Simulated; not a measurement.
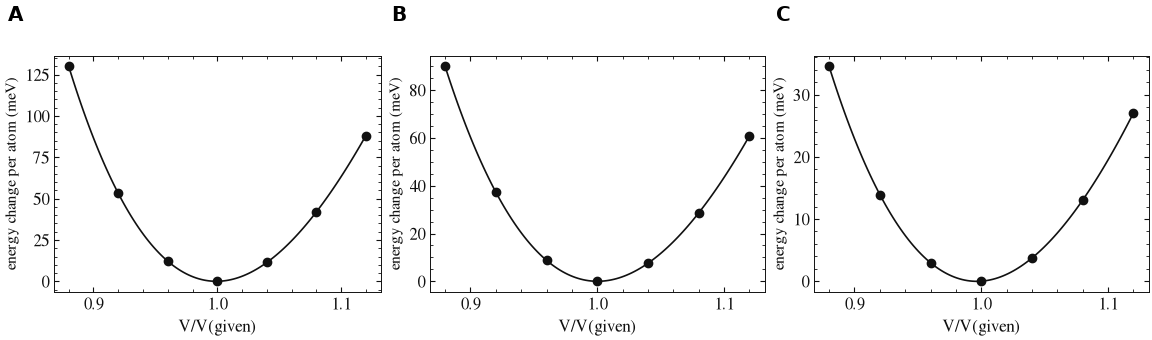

Each panel shows the energy change per atom against V/V(given) for one of these solids: B, Fm-3m (No. 225), 5.8 Å³/atom; Mn, Fd-3m (No. 227), 14.6 Å³/atom; Yb, Fm-3m (No. 225), 32.6 Å³/atom.

How it was computed, with an electronic-structure code: plane-wave DFT, scalar-relativistic PAW made under PBE with cores redone for the functional, no dispersion; the given relaxed cell is scaled uniformly, energy at zero smearing counts from the unscaled cell, pressure at the given Fermi-Dirac smearing is positive in compression. Level: PBEsol, no spin polarisation.

Question: Which panel belongs to which solid?

Answer: A is Mn (energy change per atom from 0 meV to 130 meV, V0 14.55 Å³/atom, B0 162 GPa); B is B (energy change per atom from 0.00 meV to 89.90 meV, V0 5.824 Å³/atom, B0 280 GPa); C is Yb (energy change per atom from 0.00 meV to 34.56 meV, V0 32.48 Å³/atom, B0 20.8 GPa).

For Mn, limits of the calculation: held non-magnetic: a magnetic state may lie lower.

Timing: 21 timed runs behind this (PBEsol equation of state) needed 0.65 to 1.9 s of wall time each (median 1.3 s), on 2 to 4 threads (processor not recorded). The program was a development build.
